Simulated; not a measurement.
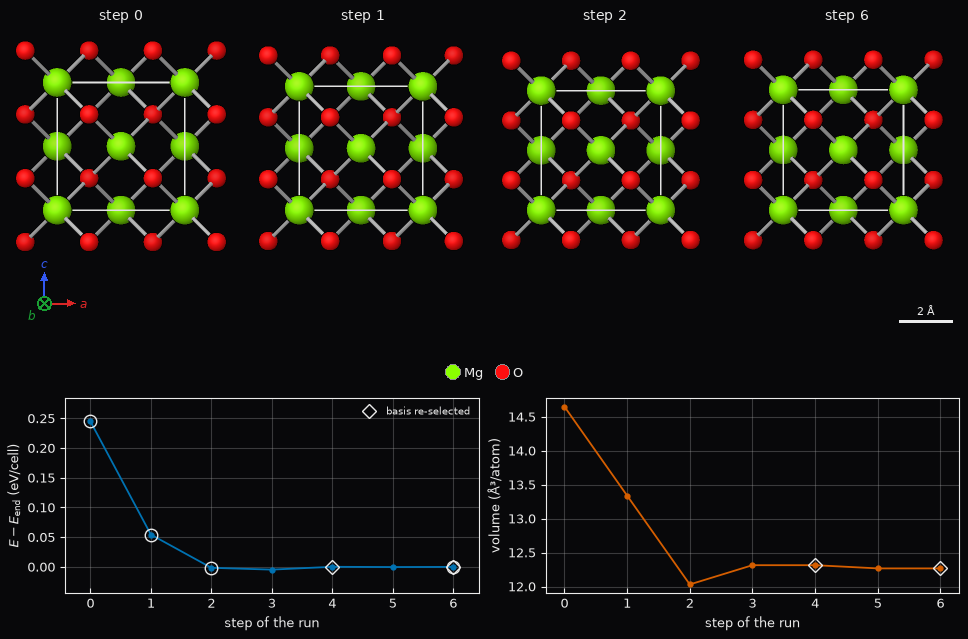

Frames of a relaxation of crystalline MgO (a generated structure, set up in F-43m) (coarse preliminary run), marked on the history of the run. The picture is a ball-and-stick view of the conventional cell (4 times the calculation's cell), seen along the b axis. Lengths and directions refer to the drawn axes.

All numbers below come from DFT PBE, scalar-relativistic, plane waves, PAW. Settings: plane-wave cutoff 420 eV; k-point mesh 6 × 6 × 6; occupations gaussian; smearing width 0.1 eV; no spin polarisation; cell and atoms relaxed; force threshold 0.04 eV/Å; at most 70 steps.

Question: What happens along the run?

Answer: The atoms keep their places relative to the cell (all moves are under 0.005 Å). The volume changes by −16.3 %, with a = b = c 4.894 → 4.613 Å (−5.7 %). Some distances before and after: Mg–O 2.119 → 1.997 Å. The space group stays F-43m (No. 216). The energy falls by 0.245 eV per cell of the calculation in 4 accepted moves (6 points after the start). All forces vanish by symmetry, so only the cell relaxes. Pressure: −14.16 GPa at the start and −0.01 GPa at the end. The SCF was repeated twice at an unchanged geometry on a basis and grid sized afresh for the cell, which shifted the energy by 4.8 meV per cell of the calculation at most. The run took 4.7 s on 1 thread of Arm Neoverse V2, on a shared host, peak memory 0.26 GiB. Energy changes below include the shifts from bases selected anew. From step 0 to 1: volume −8.9 %, energy −0.190 eV per cell of the calculation. From step 1 to 2: volume −9.8 %, energy −55.9 meV per cell of the calculation. From step 2 to 6: volume +2.0 %, energy +1.5 meV per cell of the calculation.

```tsv
step	E − E(0), meV/atom	pressure, GPa	volume, Å³/atom	note
0	0.00	-14.16	14.650	
1	-95.23	-7.78	13.339	
2	-123.17	2.75	12.031	
3	-124.70	-0.02	12.314	
4	-122.33	-0.45	12.314	same geometry, new basis
5	-122.53	0.00	12.267	
6	-122.41	-0.01	12.267	same geometry, new basis
```
